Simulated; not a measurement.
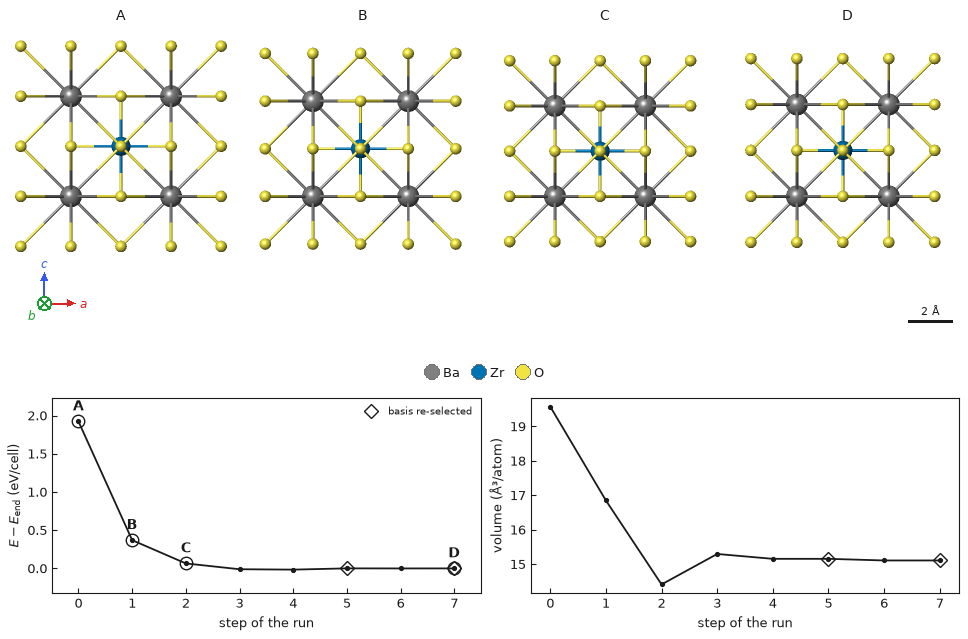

Frames of a relaxation of a crystal of BaZrO3 (built on the cubic perovskite type), marked on the history of the run. A ball-and-stick model of the cell of the calculation, seen along the b axis.

Theory: DFT, PBE, plane waves, PAW. Settings: plane-wave cutoff 420 eV; k-point mesh 6 × 6 × 6; occupations fermi dirac; smearing width 0.02 eV; no spin polarisation; cell and atoms relaxed; force threshold 0.005 eV/Å.

Question: What happens along the run?

Answer: No atom moves by more than 0.005 Å relative to the cell. Cell: a = b = c 4.608 → 4.227 Å (−8.3 %). Volume −22.8 %. Some distances before and after: Ba–O 3.259 → 2.989 Å, O–Zr 2.304 → 2.114 Å. The space group stays Pm-3m (No. 221). The energy falls by 1.923 eV per cell of the calculation in 5 accepted moves (7 points after the start). All forces vanish by symmetry, so only the cell relaxes. Pressure: −21.80 GPa at the start and 0.00 GPa at the end. The SCF was repeated twice at an unchanged geometry on a basis and grid sized afresh for the cell, which shifted the energy by 16.5 meV per cell of the calculation at most. The run took 5.8 s on 4 threads of Intel(R) Xeon(R) Platinum 8375C CPU @ 2.90GHz (Ice Lake), with other jobs on the host, peak memory 0.51 GiB. Energy changes below include the shifts from bases selected anew. From step 0 to 1: volume −13.9 %, energy −1.553 eV per cell of the calculation. From step 1 to 2: volume −14.5 %, energy −0.305 eV per cell of the calculation. From step 2 to 7: volume +4.8 %, energy −65.0 meV per cell of the calculation.
